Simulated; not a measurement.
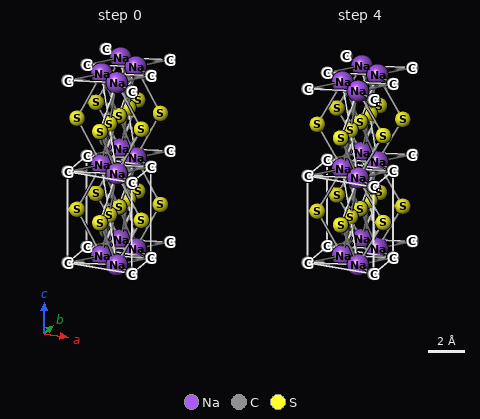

The structure of solid Na2CS3 (built on the ScCo3B2 type) before (left) and after (right) a relaxation, at one scale.

Style: ball-and-stick. Shown: the cell of the calculation, repeated 1 × 2 × 2 with one cell outlined, slightly off an axis.

Case: ScCo3B2 type (P6/mmm, No. 191).

Theory: DFT PBE, scalar-relativistic, plane waves, PAW. Set-up: plane-wave cutoff 420 eV; k-point mesh 12 × 12 × 8; occupations gaussian; smearing width 0.1 eV; collinear spin; cell and atoms relaxed; force threshold 0.01 eV/Å; at most 80 steps.

### What changed between the two?

The energy falls by 14.1 meV per atom in 3 accepted moves (4 points after the start). All forces vanish by symmetry, so only the cell relaxes. Pressure: 0.71 GPa at the start and 0.02 GPa at the end. At 1 point the geometry stayed and the basis and grid were re-selected for the new cell (energy shift of 0.1 meV per atom at most each time). No atom moves by more than 0.005 Å relative to the cell. Cell: a = b 4.988 → 5.114 Å (+2.5 %), c 5.290 → 5.046 Å (−4.6 %). Volume +0.3 %. Near-neighbour distances that change, for instance: Na–S 3.012 → 2.923 Å, C–Na 2.880 → 2.953 Å, Na–Na 2.880 → 2.953 Å. Bond angles that change, for instance: Na–S–Na 57.1° → 60.7°, Na–S–Na 122.9° → 119.3°. The space group stays P6/mmm (No. 191). The run took 3.7 min on 1 thread of Arm Neoverse V1, with other jobs on the host, peak memory 0.68 GiB.
